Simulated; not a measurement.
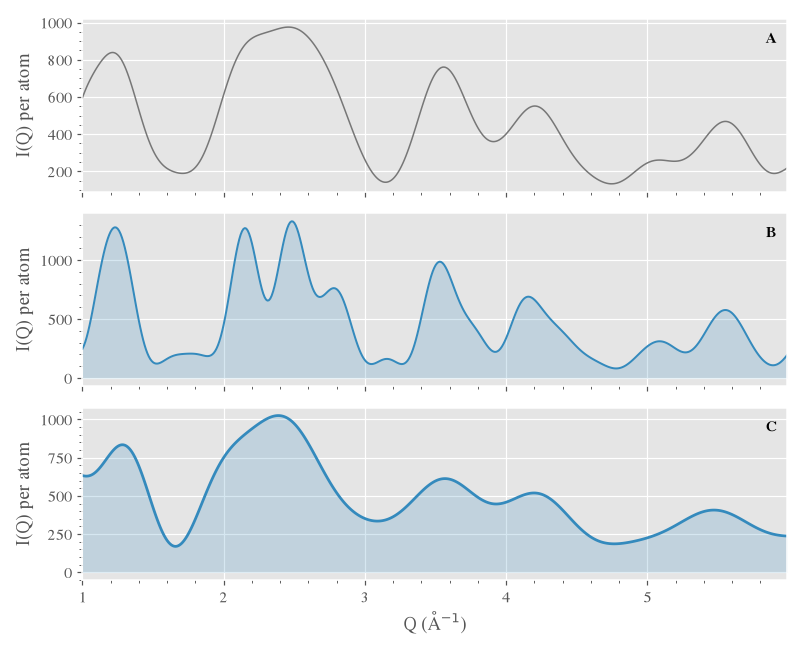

X-ray scattering of spheres cut from the crystal structure of TiBr3 (Pm-3m, a = 5.037 Å, b = 5.037 Å, c = 5.037 Å, α = 90.00°, β = 90.00°, γ = 90.00°), calculated atom by atom with the Debye equation (B = 0.5 Å², no relaxation of the surface). Structure used: the input geometry of an electronic-structure calculation (not necessarily at equilibrium); the starting structure was generated, so it need not be a known form of this composition.

**The spheres are 14, 20 and 28 Å across. Which curve is which?**

curve A: 20 Å (111 atoms); curve B: 28 Å (363 atoms); curve C: 14 Å (37 atoms). Peak widths go roughly as 2π/D, so the largest sphere has the sharpest peaks.

**Index the main peaks of the largest sphere.**

Q ≈ 2.15 Å⁻¹: 111; Q ≈ 2.48 Å⁻¹: 200; Q ≈ 2.78 Å⁻¹: 210; Q ≈ 3.53 Å⁻¹: 220; Q ≈ 4.16 Å⁻¹: 311; Q ≈ 5.09 Å⁻¹: 400 + 410/322.

The run behind this (4 atoms in its input, 2 SCF iterations) took 15 s of wall time on 4 threads of Arm Neoverse N1, with a peak memory of 0.64 GiB. The host was shared, so the time is rough. The program was a development build.
